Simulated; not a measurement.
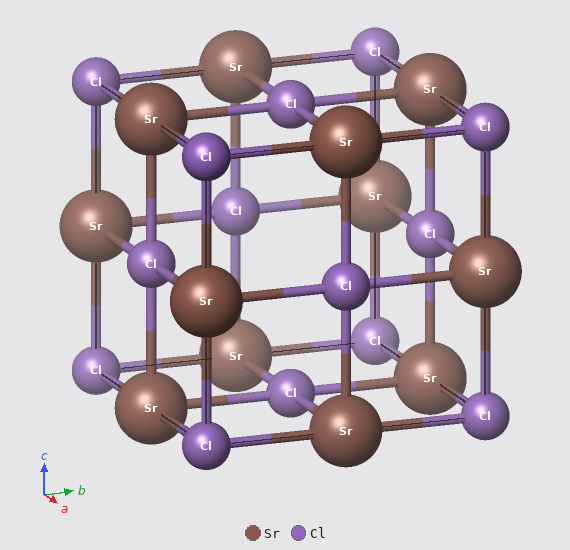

The image is a ball-and-stick drawing of a crystal, viewed slightly off an axis. Atoms at the boundary of the conventional unit cell (the box) are drawn once for each face, edge or corner they touch. Cell: a = 5.97 Å, b = 5.97 Å, c = 5.97 Å, α = 90.00°, β = 90.00°, γ = 90.00°.

The model was built from a random cell made by a generator, so it need not be a real form of the compound. Earlier steps of the study may have refined or changed the cell and positions. The program was used for an electronic-structure calculation on it.

Question: Explain the picture.

Answer: It has the composition Sr3Cl4. The structure has Pm-3m (No. 221) symmetry and a primitive cubic lattice. One cell contains 3 Sr, 4 Cl, 7 atoms in all. The neighbours of Sr are six Cl in an octahedral arrangement at about 3.0 Å. Cl takes two kinds of site: 3c with four Sr in a square planar arrangement at about 3.0 Å; 1a with six Sr in an octahedral arrangement at about 3.0 Å. The bonds build a three-dimensional framework.

Results below were computed with an electronic-structure code, DFT r2SCAN, scalar-relativistic, plane waves, PAW; the settings were E_cut = 500 eV, Brillouin-zone sampling on a 6×6×6 mesh, Gaussian smearing of 0.1 eV, no spin polarisation.

Question: Classify it as metallic or gapped, with the value.

Answer: No gap: in this calculation bands cross the Fermi level.

Question: What charge does Bader's analysis assign to each element?

Answer: Sr +1.36 e; Cl -1.21 to -0.96 e.

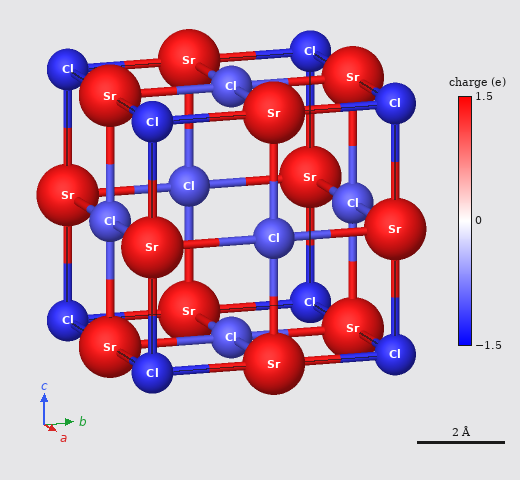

The atoms coloured by those charges. The run's cell of 7 atoms is drawn.

Question: Is the structure relaxed at this level of theory?

Answer: No. All forces vanish to within 0.01 eV/Å. The pressure is -1.0 GPa, so the cell would contract.

The r2SCAN single point behind this (7 atoms in its input) took 1.8 min of wall time on one thread of Arm Neoverse V2, with a peak memory of 1 GiB. Command: `dft run input.yaml --threads 1 --pin off --max-ram 2048MiB --backend cpu --events-out ev --progress --plain --runs-dir out`. The host was shared, so the time is rough. The program was a development build.
